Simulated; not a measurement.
## Photoemission of Si(111) with Cl on 50 % of the top atoms and H on the rest

What would XPS and angle-resolved spectra of Si(111) with Cl on 50 % of the top atoms and H on the rest look like?

Method: DFT, PBE, plane-wave PAW, scalar-relativistic; PAW set soft_1.

### 1. Starting point

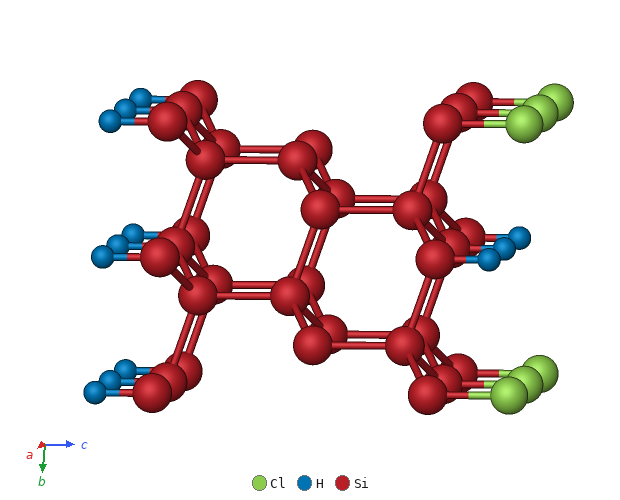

The cell as given, from the side, with the c axis across the page (chlorine green, hydrogen blue, silicon red). Some periodic images of atoms are drawn too.

The cell holds 32 atoms: 2 Cl, 6 H and 24 Si. Cell: a = 7.679 Å, b = 7.679 Å, c = 24.594 Å, α = 90.0°, β = 90.0°, γ = 60.0°. It derives from Si. How the cell was made: terminated face; group: Cl; share of top atoms: 0.5; rest: H; oxygen in back bonds: 0; lower face: H. Regions: ad, 4 atoms (2 Cl and 2 H); L1, 4 atoms (4 Si); L2, 4 atoms (4 Si); L3, 4 atoms (4 Si); mid, 4 atoms (4 Si); rest, 12 atoms (8 Si and 4 H). Vacuum lies along c.

### 2. Relaxation

The cut or typed positions aren't at rest, and spectra shift with geometry, so the relaxation comes first. 12 atoms are held to stand for the bulk. A dipole correction cancels the field between unlike faces.

File input.yaml:

```yaml
crystal:
  lattice:
    - [7.6791796437, 0.0, 0.0]
    - [3.8395898218, 6.6503646517, 0.0]
    - [0.0, 0.0, 24.5937769138]
  atoms:
    - { symbol: Cl, position: [0.0, 0.0, 0.715375153] }
    - { symbol: Cl, position: [0.5, 0.0, 0.715375153] }
    - { symbol: H, position: [0.0, 0.5, 0.686506061] }
    - { symbol: H, position: [0.5, 0.5, 0.686506061] }
    - { symbol: Si, position: [0.0, 0.0, 0.630800912] }
    - { symbol: Si, position: [0.5, 0.0, 0.630800912] }
    - { symbol: Si, position: [0.0, 0.5, 0.630800912] }
    - { symbol: Si, position: [0.5, 0.5, 0.630800912] }
    - { symbol: Si, position: [0.833333333, 0.333333333, 0.598932973] }
    - { symbol: Si, position: [0.333333333, 0.333333333, 0.598932973] }
    - { symbol: Si, position: [0.833333333, 0.833333333, 0.598932973] }
    - { symbol: Si, position: [0.333333333, 0.833333333, 0.598932973] }
    - { symbol: Si, position: [0.833333333, 0.333333333, 0.503329155] }
    - { symbol: Si, position: [0.333333333, 0.333333333, 0.503329155] }
    - { symbol: Si, position: [0.833333333, 0.833333333, 0.503329155] }
    - { symbol: Si, position: [0.333333333, 0.833333333, 0.503329155] }
    - { symbol: Si, position: [0.166666667, 0.166666667, 0.471461216] }
    - { symbol: Si, position: [0.666666667, 0.166666667, 0.471461216] }
    - { symbol: Si, position: [0.166666667, 0.666666667, 0.471461216] }
    - { symbol: Si, position: [0.666666667, 0.666666667, 0.471461216] }
    - { symbol: Si, position: [0.166666667, 0.166666667, 0.375857398] }
    - { symbol: Si, position: [0.666666667, 0.166666667, 0.375857398] }
    - { symbol: Si, position: [0.166666667, 0.666666667, 0.375857398] }
    - { symbol: Si, position: [0.666666667, 0.666666667, 0.375857398] }
    - { symbol: Si, position: [0.0, 0.0, 0.343989458] }
    - { symbol: Si, position: [0.5, 0.0, 0.343989458] }
    - { symbol: Si, position: [0.0, 0.5, 0.343989458] }
    - { symbol: Si, position: [0.5, 0.5, 0.343989458] }
    - { symbol: H, position: [0.0, 0.0, 0.284624847] }
    - { symbol: H, position: [0.5, 0.0, 0.284624847] }
    - { symbol: H, position: [0.0, 0.5, 0.284624847] }
    - { symbol: H, position: [0.5, 0.5, 0.284624847] }
kpoints:
  mp_grid: { grid: [3, 3, 1] }
scf:
  occupations: { method: fermi_dirac, width: 0.02 }
  n_extra_bands: 23
hamiltonian:
  xc: pbe
  pseudopotentials: { kind: paw, paw: { folder: soft_1 } }
output:
  forces: true
  write_potential: true
  volumetric_format: []
efield:
  axis: 3
  dipole_correction: true
relax:
  f_tol: 0.03
  max_steps: 70
  constraints: [{ sites: [20, 21, 22, 23, 24, 25, 26, 27, 28, 29, 30, 31] }]
```

Run with:

```console
$ dft run input.yaml --threads 4 --pin off --max-ram 11264MiB --backend cpu --events-out ev --progress --plain --runs-dir out
```

Numbers of over 12 decimals in the logs are rounded to 6 here.

The log of the run:

```text
scf.n_extra_bands = 23 over 58 filled bands (N_el = 116.0): the run solves 81 bands
Engine: dft, x86_64-unknown-linux-gnu
Pseudopotentials: kind: paw
Pseudopotential: Cl, paw, valence charge 7, recommended cutoff 420 eV (normal), soft_1/Cl.paw
Pseudopotential: H, paw, valence charge 1, recommended cutoff 420 eV (normal), soft_1/H.paw
Pseudopotential: Si, paw, valence charge 4, recommended cutoff 420 eV (normal), soft_1/Si.paw
Functional definition: PBE
  parameter kappa = 0.804
  parameter beta = 0.066725
  exchange = pbe_x(kappa = kappa, mu = beta*pi^2/3)
  correlation = pbe_c(beta = beta)
Crystal: 32 atoms, lattice volume = 1255.988 Å³
Basis set: ecut = 420 eV, 24521 PW (Γ), exchange–correlation on 108×108×360 points (8 copies of the dense FFT grid, shifted against one another)
Bands: 81, of which v1, the nominal top of the filled ones, is band 58 counted from 1 (57 counted from 0)
Symmetry: 4 space group operations
Space group: Pm (ITA 6), of the structure as read, at distance tolerance 1.1e-4 Å
k-points: 4 of 9 (time reversal used)
Non-local potential: Cl, projectors of the file, l = 0: 2, l = 1: 2, l = 2: 1
Non-local potential: H, projectors of the file, l = 0: 2, l = 1: 1
Non-local potential: Si, projectors of the file, l = 0: 2, l = 1: 2, l = 2: 1
PAW form: soft (Blöchl's): semilocal exchange-correlation on the pseudo side does not see the compensation charge
PAW one-centre angular grid: Cl, 110 points (default); XC on 64 Gauss nodes
PAW one-centre angular grid: H, 110 points (default); XC on 64 Gauss nodes
PAW one-centre angular grid: Si, 110 points (default); XC on 64 Gauss nodes
Initial density: superposition of atomic densities (neutral atoms: chi_scale 0, normalization atom)
Initial wavefunctions: pseudopotential atomic-orbital guess
Functional: x = pbe(κ = 0.804, μ = 0.219515), c = pbe(β = 0.066725)
SCF iter   1: F=—  HF=-17519.988164 eV  |F-HF|=—  |Δ(HF+E_count)|=         —  Δρ=3.80e-2  dr2=1.61e1  ethr=3.10e-3  p=0.000 e·Å  D=7.50e-7 V/Å  ΔV_dip=-0.00 eV  dr2_dipole=7.79e-5  V_vac-E_F(+/−)=6.29/6.29 eV  ⟨swp⟩=9.8  Hψ=2168  notcnv=0  defer=5
efield: sawtooth ramp at fractional position 0.9500 (placed from the atoms, in the widest stretch of the axis that holds none; the zero of the levels goes with the place), width 0.1000; the density the first Hamiltonian is built on has a dipole p = 0.000 e·Å; the dipole correction subtracts the counter field D = 7.50e-7 V/Å, which shifts the + side's vacuum level by -0.00 eV against the − side's; the planar-averaged density in the ramp window peaks in size at 1.7e-6 e/Å³
preconditioner: auto → Resta (q_TF=auto, 1.834 Å⁻¹)  ε∞=2.8  [insulator: Δε(μ)=1.364 eV  Ē_g=8.362 eV  σ=0.020 eV  W_gap=1.00  n_scr=134 (ndim 8)  ℏωp=11.3 eV  f_vac=0.471  D(μ)=0.00/eV (n_scr^D=0)  ε∞_Penn≈2.8  vacuum switching on, ρ_ref=5.1e-3 e/Å³]
SCF iter   2: F=—  HF=-17516.493598 eV  |F-HF|=—  |Δ(HF+E_count)|=    3.49e0  Δρ=1.89e-2  dr2=4.27e0  ethr=3.10e-3  p=-0.008 e·Å  D=-1.13e-3 V/Å  ΔV_dip=0.03 eV  dr2_dipole=9.83e-3  V_vac-E_F(+/−)=5.67/5.64 eV  ⟨swp⟩=3.0  Hψ=588  notcnv=0  defer=60
SCF iter   3: F=—  HF=-17515.453758 eV  |F-HF|=—  |Δ(HF+E_count)|=    1.04e0  Δρ=2.12e-3  dr2=2.98e-1  ethr=3.10e-3  p=-0.253 e·Å  D=-3.65e-2 V/Å  ΔV_dip=0.90 eV  dr2_dipole=4.06e-2  V_vac-E_F(+/−)=4.91/4.02 eV  ⟨swp⟩=3.5  Hψ=568  notcnv=0  defer=60
SCF iter   4: F=—  HF=-17515.434784 eV  |F-HF|=—  |Δ(HF+E_count)|=   1.90e-2  Δρ=1.12e-3  dr2=5.38e-2  ethr=2.57e-4  p=-0.130 e·Å  D=-1.87e-2 V/Å  ΔV_dip=0.46 eV  dr2_dipole=2.25e-2  V_vac-E_F(+/−)=4.85/4.39 eV  ⟨swp⟩=4.8  Hψ=520  notcnv=0  defer=54
SCF iter   5: F=—  HF=-17515.440342 eV  |F-HF|=—  |Δ(HF+E_count)|=   5.56e-3  Δρ=5.61e-4  dr2=2.30e-2  ethr=4.64e-5  p=-0.226 e·Å  D=-3.25e-2 V/Å  ΔV_dip=0.80 eV  dr2_dipole=4.51e-3  V_vac-E_F(+/−)=4.99/4.19 eV  ⟨swp⟩=5.0  Hψ=494  notcnv=0  defer=54
SCF iter   6: F=—  HF=-17515.438934 eV  |F-HF|=—  |Δ(HF+E_count)|=   1.41e-3  Δρ=1.94e-4  dr2=9.47e-4  ethr=1.98e-5  p=-0.206 e·Å  D=-2.97e-2 V/Å  ΔV_dip=0.73 eV  dr2_dipole=2.75e-5  V_vac-E_F(+/−)=4.89/4.16 eV  ⟨swp⟩=3.2  Hψ=429  notcnv=0  defer=54
SCF iter   7: F=—  HF=-17515.439114 eV  |F-HF|=—  |Δ(HF+E_count)|=   1.80e-4  Δρ=6.30e-5  dr2=1.16e-4  ethr=8.17e-7  p=-0.208 e·Å  D=-3.00e-2 V/Å  ΔV_dip=0.74 eV  dr2_dipole=6.25e-6  V_vac-E_F(+/−)=4.88/4.14 eV  ⟨swp⟩=2.0  Hψ=553  notcnv=0  defer=54
SCF iter   8: F=-17515.439167 eV  HF=-17515.439165 eV  |F-HF|=1.88e-6  |Δ(HF+E_count)|=   5.11e-5  Δρ=1.80e-5  dr2=5.01e-6  ethr=1.94e-8  p=-0.208 e·Å  D=-2.99e-2 V/Å  ΔV_dip=0.74 eV  dr2_dipole=1.75e-8  V_vac-E_F(+/−)=4.88/4.14 eV  ⟨swp⟩=12.0  Hψ=3061  notcnv=0
SCF 1 converged in 8 iterations: F = -17515.439167 eV  dr2 = 5.01e-6
  greatest PAW one-centre occupation: 0.906 electrons in one spin orbital (limit 2), on the Cl atom at site 1 (counted from 0), in its partial waves of l = 0
relax step   1: F+E_penalty+E_count = -17515.43916704 eV  Δ(F+E_penalty+E_count) = +0.000e0 eV  max|allowed force component| = 2.837e0 eV/Å  Δτ_max = 0.0000 Å  (8 SCF iters, dr2 threshold 2.25e-5 eV, accepted)
Initial density: handed on by an earlier stage of this run
Initial wavefunctions: those handed on with the density
iter 1 solved again at ethr=1.19e-4 eV; its pass at ethr=3.10e-3 eV (dr2=1.38e-1 eV) is discarded
SCF iter   1: F=—  HF=-17515.760678 eV  |F-HF|=—  |Δ(HF+E_count)|=         —  Δρ=4.03e-3  dr2=1.39e-1  ethr=1.19e-4  p=-0.208 e·Å  D=-2.99e-2 V/Å  ΔV_dip=0.74 eV  dr2_dipole=1.45e-3  V_vac-E_F(+/−)=4.85/4.11 eV  ⟨swp⟩=2.0  Hψ=1224  notcnv=0  defer=52
efield: sawtooth ramp at fractional position 0.9500 (handed on by an earlier solve), width 0.1000; the density the first Hamiltonian is built on has a dipole p = -0.208 e·Å; the dipole correction subtracts the counter field D = -2.99e-2 V/Å, which shifts the + side's vacuum level by +0.74 eV against the − side's; the planar-averaged density in the ramp window peaks in size at 1.7e-6 e/Å³
preconditioner: auto → Resta (q_TF=auto, 1.834 Å⁻¹)  ε∞=3.0  [insulator: Δε(μ)=1.065 eV  Ē_g=7.795 eV  σ=0.020 eV  W_gap=1.00  n_scr=134 (ndim 8)  ℏωp=11.1 eV  f_vac=0.491  D(μ)=0.00/eV (n_scr^D=0)  ε∞_Penn≈3.0  vacuum switching on, ρ_ref=4.4e-3 e/Å³]
SCF iter   2: F=—  HF=-17515.735673 eV  |F-HF|=—  |Δ(HF+E_count)|=   2.50e-2  Δρ=1.94e-3  dr2=2.89e-2  ethr=1.19e-4  p=-0.233 e·Å  D=-3.36e-2 V/Å  ΔV_dip=0.83 eV  dr2_dipole=1.52e-4  V_vac-E_F(+/−)=4.93/4.10 eV  ⟨swp⟩=2.2  Hψ=419  notcnv=0  defer=52
[...]
SCF iter   3: F=—  HF=-17515.788525 eV  |F-HF|=—  |Δ(HF+E_count)|=   7.08e-6  Δρ=3.56e-5  dr2=9.29e-5  ethr=1.47e-7  p=-0.231 e·Å  D=-3.33e-2 V/Å  ΔV_dip=0.82 eV  dr2_dipole=3.93e-5  V_vac-E_F(+/−)=4.94/4.12 eV  ⟨swp⟩=2.0  Hψ=425  notcnv=0  defer=52
SCF iter   4: F=—  HF=-17515.788026 eV  |F-HF|=—  |Δ(HF+E_count)|=   4.99e-4  Δρ=1.09e-5  dr2=5.02e-6  ethr=8.01e-8  p=-0.234 e·Å  D=-3.37e-2 V/Å  ΔV_dip=0.83 eV  dr2_dipole=2.43e-6  V_vac-E_F(+/−)=4.94/4.11 eV  ⟨swp⟩=2.0  Hψ=334  notcnv=0  defer=52
SCF iter   5: F=—  HF=-17515.788025 eV  |F-HF|=—  |Δ(HF+E_count)|=   3.22e-7  Δρ=3.81e-6  dr2=2.83e-7  ethr=4.33e-9  p=-0.233 e·Å  D=-3.36e-2 V/Å  ΔV_dip=0.83 eV  dr2_dipole=6.38e-10  V_vac-E_F(+/−)=4.94/4.11 eV  ⟨swp⟩=2.0  Hψ=393  notcnv=0  defer=52
SCF iter   6: F=-17515.788026 eV  HF=-17515.788026 eV  |F-HF|=2.59e-9  |Δ(HF+E_count)|=   6.44e-8  Δρ=1.36e-6  dr2=4.24e-8  ethr=8.62e-11  p=-0.233 e·Å  D=-3.36e-2 V/Å  ΔV_dip=0.83 eV  dr2_dipole=1.88e-9  V_vac-E_F(+/−)=4.94/4.11 eV  ⟨swp⟩=11.0  Hψ=2439  notcnv=0
SCF 4 converged in 6 iterations: F = -17515.788026 eV  dr2 = 4.24e-8
relax step   4: F+E_penalty+E_count = -17515.78802552 eV  Δ(F+E_penalty+E_count) = -1.149e-3 eV  max|allowed force component| = 1.660e-2 eV/Å  Δτ_max = 0.0107 Å  (6 SCF iters, accepted)
NSCF: frozen V_eff on 4 k-points
the band table was solved once a step of the walk had ended and its energy, with any forces and stress, was formed, with the checks that follow a solve (2365 applications of the Hamiltonian). They found nothing against the state; the energy, forces and stress were not computed again (output.eigenvalues in the input reference)
WARN: The output density's exchange-correlation potential varies sharply where the density is thin. Do not read a vacuum level from v_tot or v_xc, or from such a field of the output density. On a cell that repeats whose density bears no net charge and no dipole along the vacuum's axis use v_es (v_loc + v_h of the components); under efield.dipole_correction with no amplitude use v_es + v_field, which holds any externa [...]
SCF converged after 6 iterations
Free energy (F): -17515.788026 eV
Harris-Foulkes:  -17515.788026 eV  (|F-HF|=2.59e-9)
Internal energy: -17515.788026 eV  (E = F + TS)
E sigma→0 (E₀):  -17515.788026 eV
Fermi energy:    0.168405 eV
Dipole field:    D = -0.033610 V/Å  (p = -0.233287 e·Å, saw-weighted, corrected)
Work function:   Φ+ = 4.9392 eV   Φ− = 4.1126 eV
Levels:          The Fermi level and band energies are counted from a zero that moves with the ramp; work functions are not
--- Per-component energies (eV) ---
  E_band       = -645.794831
  E_kinetic    = 1360.257995
  E_local      = -30053.090791  (includes V_loc(G=0)·N_el)
  E_nonlocal   = 613.239498
  E_hartree    = 14462.406859
  E_xc         = -1619.731201
  E_vxc        = -1442.659953  (∫ρ·V_xc dr)
  E_paw        = -13600.544993  (= ΣΔE_a)
  E_vpaw       = -49.508471  (= ΣTr[D̂ρ^β])
  E_aug_tail   = -0.004827  (compensation charges beyond the density's cutoff)
  E_efield     = 0.003920  (sawtooth field / dipole correction)
  E_vefield    = 1.173317  (∫n·V_field dr)
  E_ewald      = 11321.675514
  E_smearing   = -0.000000  (= −TS)
  E_closure    = -0.000000  (closes the sum)
  Σ components = -17515.788026   (vs F -17515.788026, Δ=0.00e0)
--- Forces (eV/Å), atoms counted from 1 ---
  atom   1  Cl     0.00000000    -0.00096922    -0.00447412
  atom   2  Cl     0.00000000    -0.00096922    -0.00447412
  atom   3  H     -0.00000000     0.00088983    -0.00092685
  atom   4  H     -0.00000000     0.00088983    -0.00092685
  atom   5  Si    -0.00000000     0.00164056     0.01660188
  atom   6  Si    -0.00000000     0.00164056     0.01660188
  atom   7  Si     0.00000000    -0.00013254    -0.00174299
  atom   8  Si     0.00000000    -0.00013254    -0.00174299
  atom   9  Si     0.00000000    -0.00216084    -0.00657686
  atom  10  Si     0.00000000    -0.00216084    -0.00657686
  atom  11  Si    -0.00000000     0.00209912    -0.00271121
  atom  12  Si    -0.00000000     0.00209912    -0.00271121
  atom  13  Si    -0.00000000     0.00081138     0.00110672
  atom  14  Si    -0.00000000     0.00081138     0.00110672
  atom  15  Si     0.00000000    -0.00252387    -0.00095766
  atom  16  Si     0.00000000    -0.00252387    -0.00095766
  atom  17  Si    -0.00000000     0.00103961    -0.00352094
  atom  18  Si    -0.00000000     0.00103961    -0.00352094
  atom  19  Si     0.00000000    -0.00072774    -0.00066602
  atom  20  Si     0.00000000    -0.00072774    -0.00066602
  atom  21  Si    -0.00000000     0.00286986    -0.06394707
  atom  22  Si    -0.00000000     0.00286986    -0.06394707
  atom  23  Si     0.00000000    -0.00291741    -0.08423922
  atom  24  Si     0.00000000    -0.00291741    -0.08423922
  atom  25  Si     0.00000000    -0.00205846     0.85182816
  atom  26  Si     0.00000000    -0.00205846     0.85182816
  atom  27  Si    -0.00000000     0.00179087     0.84575998
  atom  28  Si    -0.00000000     0.00179087     0.84575998
  atom  29  H     -0.00000000     0.00048654    -0.77255097
  atom  30  H     -0.00000000     0.00048654    -0.77255097
  atom  31  H      0.00000000    -0.00012317    -0.77303053
  atom  32  H      0.00000000    -0.00012317    -0.77303053
  max |Σ_I F_I| component: 9.55e-5 eV/Å
--- Band table (eV) ---
  k-point 0: bands = [... 54 lower, -0.8206, -0.7966, -0.3886, -0.3689, 0.7122, 0.7230, 0.7353, 1.2003, ... 19 higher]
  k-point 1: bands = [... 54 lower, -1.6787, -1.3989, -1.2456, -0.7533, 0.8650, 1.4729, 1.4845, 1.6653, ... 19 higher]
  k-point 2: bands = [... 54 lower, -1.6449, -1.3936, -1.2980, -0.7761, 0.8642, 1.4610, 1.5412, 1.6092, ... 19 higher]
  k-point 3: bands = [... 54 lower, -2.0027, -1.6679, -1.5864, -1.4989, 1.7671, 1.9706, 2.1838, 2.2252, ... 19 higher]
--- Relaxed structure (4 steps of the walk, 4 accepted, 0 SCFs on fresh bases) ---
  F+E_penalty+E_count = -17515.78802552 eV   max|allowed force component| = 1.660e-2 eV/Å
  atoms:
    - { symbol: Cl, position: [0.000194514, -0.000389028, 0.716185] }
    - { symbol: Cl, position: [0.500195, -0.000389028, 0.716185] }
    - { symbol: H, position: [-0.000272021, 0.500544, 0.693829] }
    - { symbol: H, position: [0.499728, 0.500544, 0.693829] }
    - { symbol: Si, position: [-0.00017921, 0.000358419, 0.631154] }
    - { symbol: Si, position: [0.499821, 0.000358419, 0.631154] }
    - { symbol: Si, position: [0.000296249, 0.499408, 0.632880] }
    - { symbol: Si, position: [0.500296, 0.499408, 0.632880] }
    - { symbol: Si, position: [0.832493, 0.335015, 0.600658] }
    - { symbol: Si, position: [0.332493, 0.335015, 0.600658] }
    - { symbol: Si, position: [0.834280, 0.831439, 0.600380] }
    - { symbol: Si, position: [0.334280, 0.831439, 0.600380] }
    - { symbol: Si, position: [0.833362, 0.333276, 0.504498] }
    - { symbol: Si, position: [0.333362, 0.333276, 0.504498] }
    - { symbol: Si, position: [0.833238, 0.833524, 0.504193] }
    - { symbol: Si, position: [0.333238, 0.833524, 0.504193] }
    - { symbol: Si, position: [0.166523, 0.166954, 0.471894] }
    - { symbol: Si, position: [0.666523, 0.166954, 0.471894] }
    - { symbol: Si, position: [0.166745, 0.666510, 0.471804] }
    - { symbol: Si, position: [0.666745, 0.666510, 0.471804] }
    - { symbol: Si, position: [0.166667, 0.166667, 0.375857] }
    - { symbol: Si, position: [0.666667, 0.166667, 0.375857] }
    - { symbol: Si, position: [0.166667, 0.666667, 0.375857] }
    - { symbol: Si, position: [0.666667, 0.666667, 0.375857] }
    - { symbol: Si, position: [0.0, 0.0, 0.343989] }
    - { symbol: Si, position: [0.500000, 0.0, 0.343989] }
    - { symbol: Si, position: [-2.7755575615628914e-17, 0.500000, 0.343989] }
    - { symbol: Si, position: [0.5, 0.500000, 0.343989] }
    - { symbol: H, position: [0.0, 0.0, 0.284625] }
    - { symbol: H, position: [0.500000, 0.0, 0.284625] }
    - { symbol: H, position: [-2.7755575615628914e-17, 0.500000, 0.284625] }
    - { symbol: H, position: [0.5, 0.500000, 0.284625] }
```

The job ended after 2 min (4 threads of Intel Xeon at 2.50GHz (Skylake/Cascade Lake), shared host; peak memory 2.2 GiB; 4.7 min of CPU time).

Step by step:

```tsv
step	energy less that of the first step (eV)	largest force component (eV/Å)
1	0.0000	2.8374
2	-0.2911	1.0790
3	-0.3477	0.0962
4	-0.3489	0.0166
```

Forces are held to the 4 operations that the run works with; a distortion that breaks them can't arise in this run.

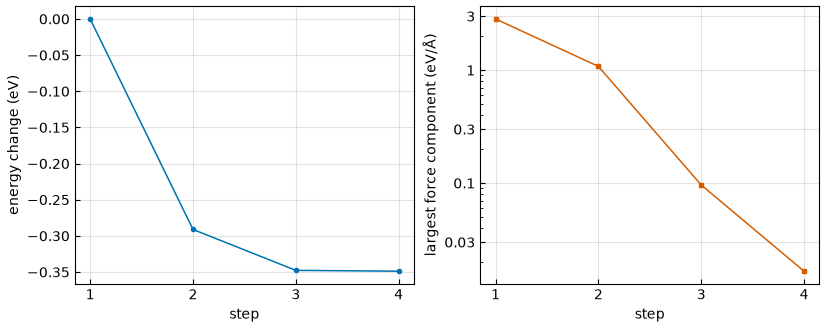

Energy and largest force along the relaxation.

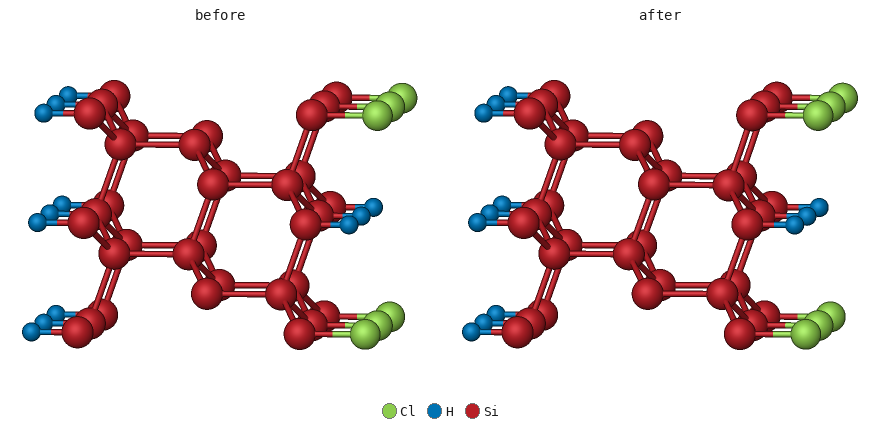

The structure before and after the relaxation, drawn at the same scale.

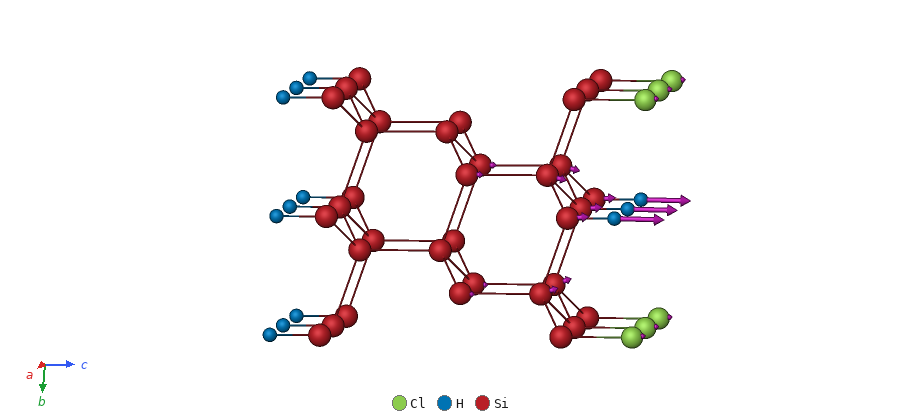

Displacements in the relaxation, exaggerated; the longest in the cell stands for 0.18 Å. Some periodic images of atoms are drawn too.

The atoms that moved most (Å):

```tsv
atom	dx	dy	dz	length
H4	0.000	0.004	0.180	0.180
H3	0.000	0.004	0.180	0.180
Si7	0.000	-0.004	0.051	0.051
Si8	0.000	-0.004	0.051	0.051
Si10	0.000	0.011	0.042	0.044
Si9	0.000	0.011	0.042	0.044
Si12	0.000	-0.013	0.036	0.038
Si11	0.000	-0.013	0.036	0.038
```

Numbers from this step:

```yaml
free_energy: -17515.7880 eV
fermi_energy: 0.1684 eV
symmetry_operations: 4
gap_on_the_k_mesh: 1.081 eV
ionisation_potential_upper_face: 5.477 eV
upper_vacuum_level_less_the_lowest_empty_level_kohn_sham_affinity: 4.396 eV
ionisation_potential_lower_face: 4.650 eV
```

The relaxation ends 11 meV an atom lower, with a largest force component of 0.017 eV/Å on the free atoms.

[end of part 1 of 3]

[Logs are printed without paths, hosts, clocks, repeated set-up lines and the standing remarks that a program may print on its own settings, such as how far it seeks lower states.]

[Hosts, paths, dates, database ids (printed as entryN), source tags and the programs' standing remarks are cut or masked in the printed files.]

[Maps of the electrostatic potential energy from the program leave out the sawtooth potential of an applied field or a dipole correction, so their vacuum need not be flat; work functions include it.]
